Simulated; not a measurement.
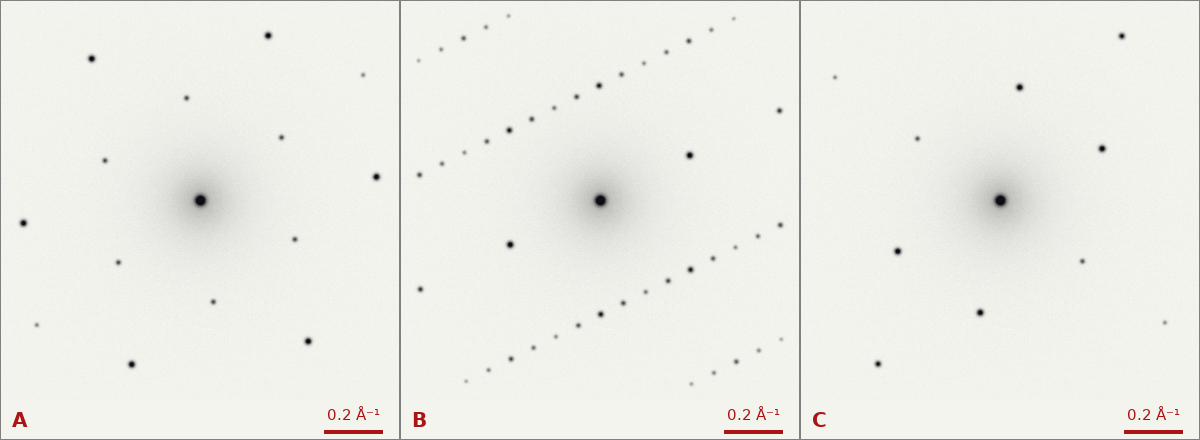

Kinematic zone-axis patterns, calculated for 300 keV electrons with B = 0.5 Å².

All three come from Pa, space group P6_3/mmc (No. 194), a = 3.21 Å, c = 11.40 Å (hexagonal axes). Structure: coordinates from a relaxation (final pressure about -2.1 GPa) with the program, DFT, r2SCAN, plane waves (500 eV) with PAW, scalar-relativistic; the starting structure was generated, so it need not be a known form of this composition.

| atom | site | symmetry | x | y | z |
| --- | --- | --- | --- | --- | --- |
| Pa | 2a | -3m. | 0.0000 | 0.0000 | 0.0000 |
| Pa | 2c | -6m2 | 0.3333 | 0.6667 | 0.2500 |

Q: Assign the zone axes [001], [100], [201] to A, B and C.

A: A is [001]: hexagonal net of 1 -1 0 at d = 2.78 Å and 1 0 0 at d = 2.78 Å, at 60.0°. B is [100]: rectangular net of 0 0 1 (itself extinct) at d = 11.40 Å and 0 1 0 at d = 2.78 Å, at 90.0°. C is [201]: centred rectangular net of 0 1 0 at d = 2.78 Å and 1 0 -2 at d = 2.50 Å, at 63.3°.

The r2SCAN relaxation behind this (4 atoms in its input) took 87 s (wall time) on 4 threads (processor not recorded). The program was a development build.
